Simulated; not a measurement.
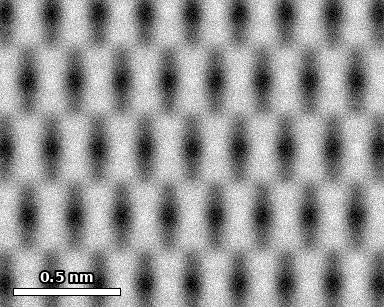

HRTEM-like image of MnSe (P6_3/mmc, No. 194). Simulated in the weak-phase-object approximation with neutral-atom potentials: 80 kV, Cs = 10 µm, defocus −78 Å (negative is underfocus), defocus spread 12 Å, aperture 0.92 1/Å. Shot noise was added. Model: the geometry relaxed at fixed volume with DFT PBEsol, scalar-relativistic, plane waves, PAW; the starting structure was generated, so it need not be a known form of this composition.

```xyz
4
Lattice="3.7094 0.0000 0.0000 -1.8547 3.2124 0.0000 0.0000 0.0000 5.5809" Properties=species:S:1:pos:R:3 pbc="T T T"
Mn    0.0000    0.0000    0.0000
Mn    0.0000    0.0000    2.7905
Se    0.0000    2.1416    1.3952
Se    1.8547    1.0708    4.1857
```

Which beam direction gives this image, [311], [210], [201] or [310]? (Directions equivalent by symmetry count as one.)

[201]. The projected cells are 2.12 × 2.80 Å, 95° for [311]; 1.85 × 2.79 Å, 90° for [210]; 2.23 × 3.40 Å, 109° for [201]; 1.21 × 5.58 Å, 90° for [310], and the image repeats as the [201] one does.

Time and hardware: the PBEsol fixed-volume relaxation behind this (4 atoms in its input) took 22 s of wall time on 4 threads of Arm Neoverse N1. Launch command: `dft run input.yaml --threads 4 --pin off --max-ram 4096MiB --backend cpu --events-out ev --progress --plain --runs-dir out`. The host was shared, so the time is rough. The program was a development build.
